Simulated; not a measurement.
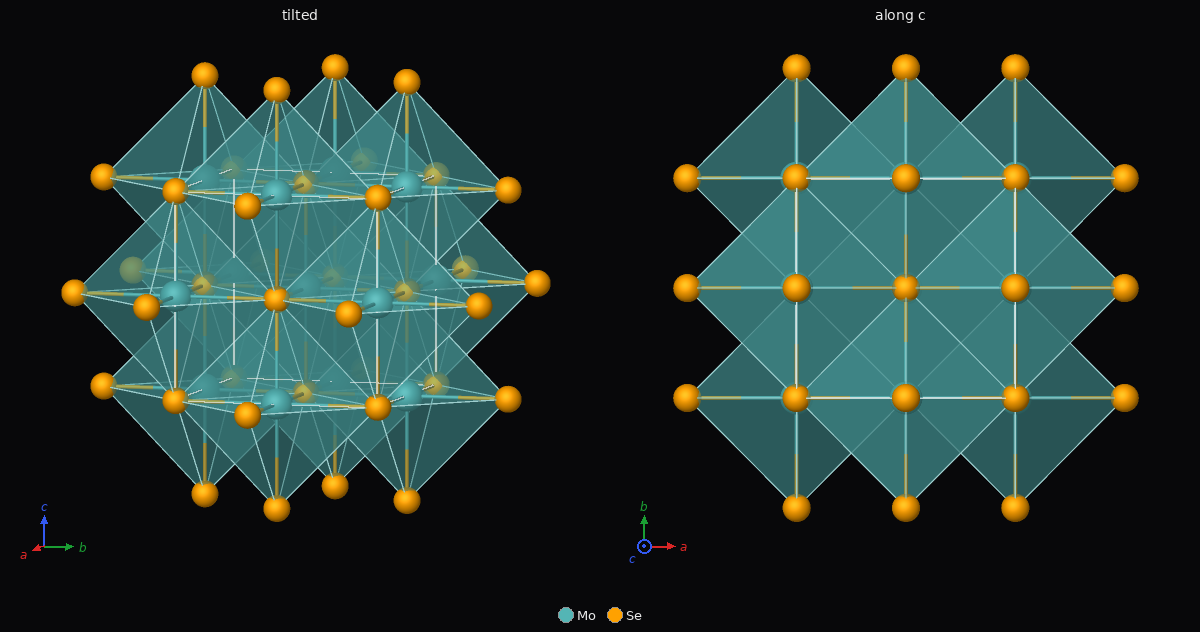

We look at a polyhedral model of the crystal slightly off an axis and along the c axis. Thin lines show the drawn cell (a repeat of the simulation cell), with boundary atoms drawn in all their periodic places. A few atoms beyond the faces are included. Cell: a = 5.34 Å, b = 5.37 Å, c = 5.37 Å, α = 90.00°, β = 90.00°, γ = 90.00°.

It goes back to a structure type filled with these elements by a generator (whether the compound takes this form wasn't checked). Earlier steps of the study, as a rule a relaxation of our own, may have changed the cell and positions, so they can lie some per cent off the listed ones. It was run through an electronic-structure code as a DFT input.

What structure is drawn here?

Answer. The material is MoSe. Strictly the space group is I4/mmm (No. 139, within 0.01 Å). It is a distorted form of a face-centred cubic structure, space group Fm-3m (No. 225) within 0.25 Å: rock salt (NaCl type). The cell comprises 4 formula units: 4 Mo, 4 Se. The polyhedra are MoSe6 octahedra; they share corners and edges. Around each Mo lie six Se in an octahedral arrangement at about 2.7 Å. Se is linked to six Mo in an octahedral arrangement at about 2.7 Å. The bonds build a three-dimensional framework.

Method used: unnamed code, DFT PBE, scalar-relativistic, plane waves, PAW. It ran with cutoff 420 eV, k-points about 0.28 Å⁻¹ apart, Gaussian smearing of 0.05 eV, collinear spins.

Which atoms carry magnetic moments in this run, and how do they order?

Answer. The state reached is antiferromagnetic. Sizes: Mo 2.0 μB; net moment 0.0 μB in the run's cell of 4 atoms.

Classify it as metallic or gapped, with the value.

Answer. No gap: in this calculation bands cross the Fermi level.

How are the electrons shared out in a Bader analysis?

Answer. Mo +0.92 e; Se -0.92 e.

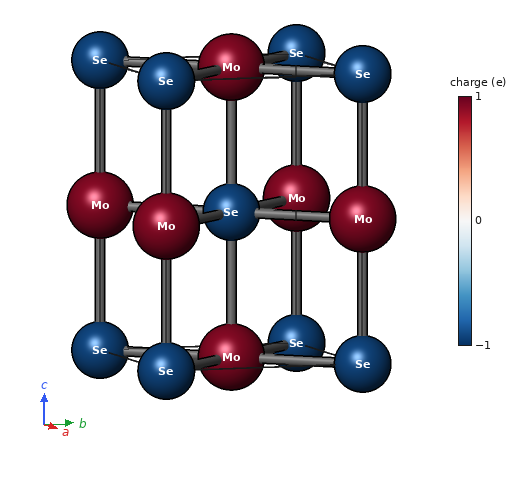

The atoms coloured by those charges. The run's cell of 4 atoms is drawn in a reduced setting, so axes and origin can differ from the first picture.

Can this geometry be taken as optimised?

Answer. Yes. All forces vanish to within 0.01 eV/Å. The pressure is 0.0 GPa, close to zero.

Cost: the run behind this (4 atoms in its input, 2 SCF iterations) took 94 s on 2 threads of Arm Neoverse V1, with a peak memory of 1.3 GiB. Command: `dft run input.yaml --threads 2 --pin off --max-ram 2662MiB --backend cpu --events-out ev --progress --plain --runs-dir out`. The host was shared, and the program was a development build.
